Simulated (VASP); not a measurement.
## Geometry relaxation, with input and output: GaPt (part 2 of 3)

GaPt (2 atoms in the cell); Kohn-Sham DFT of a periodic cell, PBE, VASP PAW PBE potentials, recommended, no spin polarisation (VASP 6.6.1); cutoff 600 eV, 10×10×10 k-mesh, methfessel-paxton of 0.2 eV. The structure was made by swapping elements on the sites of another compound; it need not be a known phase.

Geometry of the input (Å; fractional positions):
```
-1.8486  1.8486  2.4976
1.8486  -1.8486  2.4976
1.8486  1.8486  -2.4976
Ga 0.0000  0.0000  0.0000
Pt 0.2500  0.7500  0.5000
```

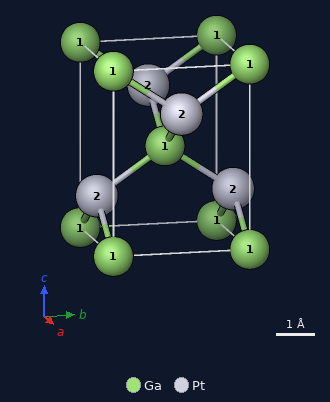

The input geometry (ball-and-stick view of the cell 2 times as large as that of the calculation, set on its symmetry axes, seen slightly off an axis; atoms are numbered from 1 in the order of the input).

Parts of OUTCAR, continued:
```
Analysis of symmetry for dynamics (positions and initial velocities):
=====================================================================
 Subroutine PRICEL returns:
 Original cell was already a primitive cell.

 Routine SETGRP: Setting up the symmetry group for a
 body centered tetragonal supercell.

 Subroutine GETGRP returns: Found  8 space group operations
 (whereof  8 operations were pure point group operations)
 out of a pool of 16 trial point group operations.

The dynamic configuration has the point symmetry D_2d.

 Subroutine INISYM returns: Found  8 space group operations
 (whereof  8 operations are pure point group operations),
 and found     1 'primitive' translations

----------------------------------------------------------------------------------------

                                     Primitive cell

  volume of cell :      34.1424

  direct lattice vectors                    reciprocal lattice vectors
    -1.848643190  1.848643190  2.497625450     0.000000000  0.270468635  0.200190145
     1.848643190 -1.848643190  2.497625450     0.270468635  0.000000000  0.200190145
     1.848643190  1.848643190 -2.497625450     0.270468635  0.270468635  0.000000000

  length of vectors
     3.615673682  3.615673682  3.615673682     0.336495730  0.336495730  0.382500412

  position of ions in fractional coordinates (direct lattice)
     0.000000000  0.000000000  0.000000000
     0.250000000  0.750000000  0.500000000

  ion indices of the primitive-cell ions
   primitive index   ion index
                 1           1
                 2           2

----------------------------------------------------------------------------------------

 KPOINTS: Automatic mesh

Automatic generation of k-mesh.
 Grid dimensions read from file:
 generate k-points for:   10   10   10

 Generating k-lattice:

  Cartesian coordinates                     Fractional coordinates (reciprocal lattice)
     0.000000000  0.027046863  0.020019014     0.100000000  0.000000000 -0.000000000
     0.027046863  0.000000000  0.020019014     0.000000000  0.100000000 -0.000000000
     0.027046863  0.027046863  0.000000000     0.000000000  0.000000000  0.100000000

  Length of vectors
     0.033649573  0.033649573  0.038250041

  Shift w.r.t. Gamma in fractional coordinates (k-lattice)
     0.000000000  0.000000000  0.000000000

 Subroutine IBZKPT returns following result:
 ===========================================

 Found    102 irreducible k-points:

 Following reciprocal coordinates:
            Coordinates               Weight
  0.000000  0.000000  0.000000      1.000000
  0.100000  0.000000 -0.000000      8.000000
  0.200000  0.000000 -0.000000      8.000000
  0.300000 -0.000000  0.000000      8.000000
  0.400000  0.000000  0.000000      8.000000
  0.500000 -0.000000  0.000000      4.000000
  0.100000  0.100000 -0.000000      8.000000
  0.200000  0.100000  0.000000     16.000000
  0.300000  0.100000  0.000000     16.000000
  0.400000  0.100000  0.000000     16.000000
  0.500000  0.100000  0.000000     16.000000
 -0.400000  0.100000 -0.000000     16.000000
 -0.300000  0.100000 -0.000000     16.000000
 -0.200000  0.100000  0.000000     16.000000
 -0.100000  0.100000  0.000000      4.000000
  0.200000  0.200000 -0.000000      8.000000
  0.300000  0.200000  0.000000     16.000000
  0.400000  0.200000  0.000000     16.000000
  0.500000  0.200000 -0.000000     16.000000
 -0.400000  0.200000 -0.000000     16.000000
 -0.300000  0.200000 -0.000000     16.000000
 -0.200000  0.200000  0.000000      4.000000
  0.300000  0.300000  0.000000      8.000000
  0.400000  0.300000  0.000000     16.000000
 [... further k-points ...]
   k-points           NKPTS =    102   k-points in BZ     NKDIM =    102   number of bands    NBANDS=     15
   number of dos      NEDOS =    301   number of ions     NIONS =      2
   total plane-waves  NPLWV =  27000
   dimension x,y,z NGX =    30 NGY =   30 NGZ =   30
   dimension x,y,z NGXF=    60 NGYF=   60 NGZF=   60
   ions per type =               1   1
   NGX,Y,Z   is equivalent  to a cutoff of  13.79, 13.79, 13.79 a.u.
   NGXF,Y,Z  is equivalent  to a cutoff of  27.59, 27.59, 27.59 a.u.
 SYSTEM =  GaPt
   PREC   = accura    normal or accurate (medium, high low for compatibility)
   ISTART =      0    job   : 0-new  1-cont  2-samecut
   ICHARG =      2    charge: 1-file 2-atom 10-const
   ISPIN  =      1    spin polarized calculation?
   LNONCOLLINEAR =      F non collinear calculations
   LSORBIT =      F    spin-orbit coupling
   LASPH  =      T    aspherical Exc in radial PAW
   ENCUT  =  600.0 eV  44.10 Ry    6.64 a.u.   7.22  7.22  7.22*2*pi/ulx,y,z
   NELM   =     60;   NELMIN=  2; NELMDL= -5     # of ELM steps
   EDIFF  = 0.1E-05   stopping-criterion for ELM
   LREAL  =      F    real-space projection
   EDIFFG = -.2E-01   stopping-criterion for IOM
   NSW    =     40    number of steps for IOM
   IBRION =      2    ionic relax: 0-MD 1-quasi-New 2-CG
   NFREE  =      1    steps in history (QN), initial steepest desc. (CG)
   ISIF   =      3    stress and relaxation
   ISYM   =      2    0-nonsym 1-usesym 2-fastsym
   POTIM  = 0.5000    time-step for ionic-motion
   TEBEG  =    0.0;   TEEND  =   0.0 temperature during run
   PSTRESS=    0.0 pullay stress
   NELECT =      23.0000    total number of electrons
   NUPDOWN=      -1.0000    fix difference up-down
   EMIN   =  10.00;   EMAX   =-10.00  energy-range for DOS
   EFERMI =   0.00;   METHOD = LEGACY
   ISMEAR =     1;   SIGMA  =   0.20  broadening in eV -4-tet -1-fermi 0-gaus
   EFERMI_NEDOS =   21; number of points for ismear=-14 and -15
   IALGO  =     68    algorithm
   IMIX   =      4    mixing-type and parameters
     AMIX     =   0.40;   BMIX     =  1.00
     AMIX_MAG =   1.60;   BMIX_MAG =  1.00
  volume/ion in A,a.u.               =      17.07       115.20
  Fermi-wavevector in a.u.,A,eV,Ry     =   1.435114  2.711971 28.021893  2.059551
  Thomas-Fermi vector in A             =   2.554448
   LORBIT       =      0    0 simple, 1 ext, 2 COOP (PROOUT), +10 PAW based schemes
   GGA     = PE    functional components
   LHFCALC =     F    Hartree Fock is set to
   AEXX    =    0.0000 exact exchange contribution
   IVDW    =     0    specifies the selected vdW correction
   LEPSILON=     F    determine dielectric tensor
   LRPA    =     F    only Hartree local field effects (RPA)
 conjugate gradient relaxation of ions
 non-spin polarized calculation
 RMM-DIIS sequential band-by-band and
 Methfessel and Paxton  Order N= 1 SIGMA  =   0.20
  energy-cutoff  :      600.00
  volume of cell :       34.14
 maximum number of plane-waves:      1154
 NGX is ok and might be reduce to    30
   NGX = 15   NGY = 15   NGZ = 15

--------------------------------------- Ionic step        1  -------------------------------------------

 number of electron      22.9999993 magnetization

 Free energy of the ion-electron system (eV)
  ---------------------------------------------------
  ext. energy  EPLUGINS =         0.00000000
  ---------------------------------------------------
  free energy    TOTEN  =        -8.04955015 eV

  energy without entropy =       -8.05047023  energy(sigma->0) =       -8.04985684

------------------------ aborting loop because EDIFF is reached ----------------------------------------

  FORCE on cell =-STRESS in cart. coord.  units (eV):
  Direction    XX          YY          ZZ          XY          YZ          ZX
  --------------------------------------------------------------------------------------
  -------------------------------------------------------------------------------------
  Total       10.5114330     10.5114330      9.8247752      0.0000000      0.0000000      0.0000000
  in kB      493.2635397    493.2635397    461.0411754      0.0000000      0.0000000      0.0000000
  external PRESSURE =     482.5227516 kB  Pullay stress =       0.0000000 kB

 VOLUME and BASIS-vectors are now :
 -----------------------------------------------------------------------------
  energy-cutoff  :      600.00
  volume of cell :       34.14
      direct lattice vectors                 reciprocal lattice vectors
    -1.848643190  1.848643190  2.497625450     0.000000000  0.270468635  0.200190145
     1.848643190 -1.848643190  2.497625450     0.270468635  0.000000000  0.200190145
     1.848643190  1.848643190 -2.497625450     0.270468635  0.270468635  0.000000000

 POSITION                                       TOTAL-FORCE (eV/Angst)
 -----------------------------------------------------------------------------------
      0.00000      0.00000      0.00000         0.000000     -0.000000      0.000000
      1.84864     -0.00000      1.24881        -0.000000      0.000000     -0.000000
 -----------------------------------------------------------------------------------
    total drift:                               -0.000001      0.000001     -0.000000

  FREE ENERGIE OF THE ION-ELECTRON SYSTEM (eV)
  ---------------------------------------------------
  free  energy   TOTEN  =        -8.0495501502 eV

  energy  without entropy=       -8.0504702272  energy(sigma->0) =       -8.04985684

--------------------------------------- Ionic step        2  -------------------------------------------

 number of electron      22.9999978 magnetization

 E-fermi :   1.1724     XC(G=0):  -8.3920     alpha+bet : -7.0803

 val. band max:        1.1655750801   @ k =  -0.4000  -0.4000   0.2000
 cond. band min:       1.1761181180   @ k =  -0.4000   0.4000   0.0000
 fundamental gap:      0.0105430379
 Fermi energy:         1.1723883141

 k-point     1 :       0.0000    0.0000    0.0000
  band No.  band energies     occupation
      1     -12.9722      2.00000
      2     -12.9722      2.00000
      3     -12.9631      2.00000
      4     -12.9605      2.00000
      5     -12.9489      2.00000
      6      -5.2706      2.00000
      7      -0.7511      2.00000
      8      -0.7511      2.00000
      9      -0.7407      2.00000
     10      -0.0634      2.00000
     11       0.0433      2.00000
     12       5.4459      0.00000
     13       7.4720      0.00000
     14       8.6099      0.00000
     15       8.6496      0.00000

 k-point     2 :       0.1000    0.0000   -0.0000
  band No.  band energies     occupation
      1     -12.9724      2.00000
      2     -12.9721      2.00000
      3     -12.9632      2.00000
      4     -12.9603      2.00000
      5     -12.9485      2.00000
      6      -5.1821      2.00000
      7      -0.7796      2.00000
      8      -0.7296      2.00000
      9      -0.7177      2.00000
     10      -0.0653      2.00000
     11       0.0355      2.00000
     12       4.8511     -0.00000
     13       6.5292      0.00000
     14       6.5776      0.00000
     15       6.7689      0.00000

 k-point     3 :       0.2000    0.0000   -0.0000
  band No.  band energies     occupation
      1     -12.9729      2.00000
      2     -12.9716      2.00000
      3     -12.9634      2.00000
      4     -12.9599      2.00000
      5     -12.9478      2.00000
      6      -4.9317      2.00000
      7      -0.8414      2.00000
      8      -0.6803      2.00000
      9      -0.6561      2.00000
     10      -0.0583      2.00000
     11       0.0221      2.00000
     12       3.5232     -0.00000
     13       5.9580      0.00000
     14       6.1692      0.00000
     15       6.4306      0.00000

 k-point     4 :       0.3000   -0.0000    0.0000
  band No.  band energies     occupation
      1     -12.9736      2.00000
      2     -12.9710      2.00000
      3     -12.9635      2.00000
      4     -12.9596      2.00000
      5     -12.9469      2.00000
      6      -4.5736      2.00000
      7      -0.8605      2.00000
      8      -0.6389      2.00000
      9      -0.5905      2.00000
     10      -0.0191      2.00000
     11       0.0251      2.00000
     12       2.1182     -0.00000
     13       5.4495      0.00000
     14       5.7223      0.00000
     15       6.2674      0.00000

 k-point     5 :       0.4000    0.0000    0.0000
  band No.  band energies     occupation
      1     -12.9743      2.00000
      2     -12.9704      2.00000
      3     -12.9634      2.00000
      4     -12.9595      2.00000
      5     -12.9463      2.00000
      6      -4.2277      2.00000
      7      -0.7430      2.00000
      8      -0.6237      2.00000
      9      -0.5495      2.00000
     10       0.0416      2.00000
     11       0.0501      2.00000
     12       0.9452      2.06818
     13       5.0876     -0.00000
     14       5.4028      0.00000
     15       6.1750      0.00000

 [... the levels of 18 k-points are left out ...]

 k-point    24 :       0.4000    0.3000    0.0000
  band No.  band energies     occupation
      1     -12.9758      2.00000
      2     -12.9705      2.00000
      3     -12.9620      2.00000
      4     -12.9590      2.00000
      5     -12.9461      2.00000
      6      -3.7093      2.00000
      7      -0.9333      2.00000
      8      -0.3471      2.00000
      9      -0.2899      2.00000
     10      -0.0810      2.00000
     11       0.0597      2.00000
     12       0.9035      2.06719
     13       2.3457     -0.00000
     14       4.1720     -0.00000
     15       7.4459      0.00000

 [... further k-points ...]

------------------------ aborting loop because EDIFF is reached ----------------------------------------

  FORCE on cell =-STRESS in cart. coord.  units (eV):
  Direction    XX          YY          ZZ          XY          YZ          ZX
  --------------------------------------------------------------------------------------
  -------------------------------------------------------------------------------------
  Total       -5.2520513     -5.2520513     -4.6209842      0.0000000      0.0000000      0.0000000
  in kB     -126.7937723   -126.7937723   -111.5587009      0.0000000      0.0000000      0.0000000
  external PRESSURE =    -121.7154152 kB  Pullay stress =       0.0000000 kB

 VOLUME and BASIS-vectors are now :
 -----------------------------------------------------------------------------
  energy-cutoff  :      600.00
  volume of cell :       66.37
      direct lattice vectors                 reciprocal lattice vectors
    -2.317366140  2.317366140  3.089529256     0.000000000  0.215762193  0.161836953
     2.317366140 -2.317366140  3.089529256     0.215762193  0.000000000  0.161836953
     2.317366140  2.317366140 -3.089529256     0.215762193  0.215762193  0.000000000

 POSITION                                       TOTAL-FORCE (eV/Angst)
 -----------------------------------------------------------------------------------
     -2.31737      2.31737      3.08953         0.000000      0.000000      0.000000
      2.31737     -0.00000      1.54476        -0.000000     -0.000000     -0.000000
 -----------------------------------------------------------------------------------
    total drift:                               -0.000001      0.000001     -0.000000

  FREE ENERGIE OF THE ION-ELECTRON SYSTEM (eV)
  ---------------------------------------------------
  free  energy   TOTEN  =        -8.1478192084 eV

  energy  without entropy=       -8.1483992675  energy(sigma->0) =       -8.14801256

--------------------------------------- Ionic step        3  -------------------------------------------

 number of electron      22.9999992 magnetization

------------------------ aborting loop because EDIFF is reached ----------------------------------------

  FORCE on cell =-STRESS in cart. coord.  units (eV):
  Direction    XX          YY          ZZ          XY          YZ          ZX
  --------------------------------------------------------------------------------------
  -------------------------------------------------------------------------------------
  Total       -0.5691965     -0.5691965     -0.4324532      0.0000000      0.0000000      0.0000000
  in kB      -19.6818568    -19.6818568    -14.9535037      0.0000000      0.0000000      0.0000000
  external PRESSURE =     -18.1057391 kB  Pullay stress =       0.0000000 kB

 VOLUME and BASIS-vectors are now :
 -----------------------------------------------------------------------------
  energy-cutoff  :      600.00
  volume of cell :       46.33
      direct lattice vectors                 reciprocal lattice vectors
    -2.051134412  2.051134412  2.753331566     0.000000000  0.243767545  0.181598180
     2.051134412 -2.051134412  2.753331566     0.243767545  0.000000000  0.181598180
     2.051134412  2.051134412 -2.753331566     0.243767545  0.243767545  0.000000000

 POSITION                                       TOTAL-FORCE (eV/Angst)
```

The PBE cell relaxation behind this (2 atoms in its input) took 13 min on one MPI rank of AMD EPYC 7R13 (Zen 3). The command was `mpirun -np 1 vasp_std > vasp.out`. The host was shared with other jobs.
